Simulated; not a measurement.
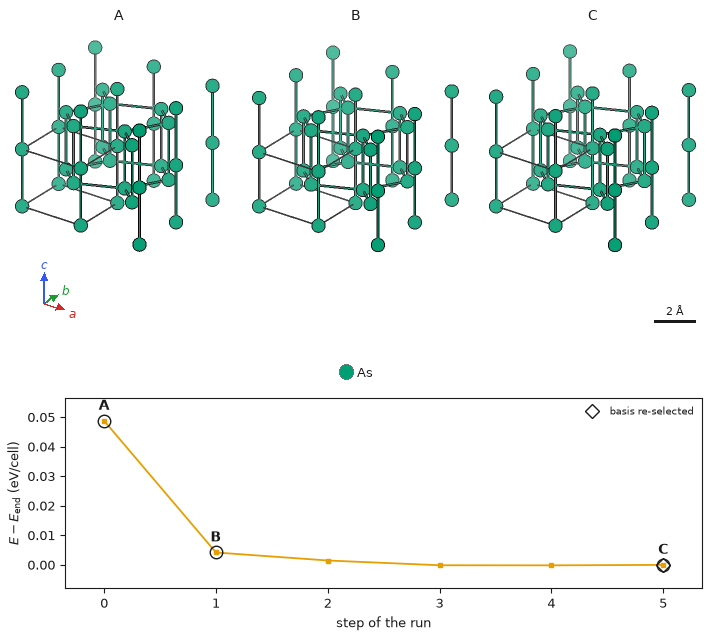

Frames of a relaxation of a crystal of As (a generated structure, set up in P6/mmm), marked on the history of the run. The picture is a ball-and-stick view of the cell of the calculation, repeated 2 × 2 × 2 with one cell outlined, seen slightly off an axis.

Phase: omega (AlB2-type).

These are results of an electronic-structure code, DFT, LDA (PW92), plane waves (420 eV) with PAW, scalar-relativistic, not measurements. Set-up: plane-wave cutoff 420 eV; k-point mesh 8 × 8 × 11; occupations fermi dirac; smearing width 0.1 eV; no spin polarisation; cell and atoms relaxed; force threshold 0.01 eV/Å; at most 60 steps.

What happens along the run?

The atoms keep their places relative to the cell (all moves are under 0.005 Å). Cell: a = b 4.694 → 4.752 Å (+1.2 %), c 2.877 → 2.765 Å (−3.9 %). Volume −1.5 %. Among the contacts that change: As–As 2.877 → 2.765 Å, As–As 2.710 → 2.743 Å. The space group stays P6/mmm (No. 191). The energy falls by 48.8 meV per cell of the calculation in 4 accepted moves (5 points after the start). All forces vanish by symmetry, so only the cell relaxes. The pressure goes from −0.98 to 0.00 GPa. The SCF was repeated once at an unchanged geometry on a basis and grid sized afresh for the cell, which shifted the energy by 0.2 meV per cell of the calculation at most. The program noted that a PAW file was made for another functional than the run's. The run took 11 s on 2 threads of Intel(R) Xeon(R) Platinum 8488C (Sapphire Rapids) (shared host), peak memory 0.42 GiB. Energy changes below include the shifts from bases selected anew. From step 0 to 1: volume −2.7 %, energy −44.6 meV per cell of the calculation. From step 1 to 5: volume +1.2 %, energy −4.2 meV per cell of the calculation.

| step | E − E(0), meV/atom | pressure, GPa | volume, Å³/atom | note |
| --- | --- | --- | --- | --- |
| 0 | 0.00 | -0.98 | 18.301 |  |
| 1 | -14.85 | 1.19 | 17.812 |  |
| 2 | -15.76 | -0.91 | 18.202 |  |
| 3 | -16.29 | 0.04 | 18.019 |  |
| 4 | -16.30 | 0.00 | 18.026 |  |
| 5 | -16.25 | 0.00 | 18.026 | same geometry, new basis |
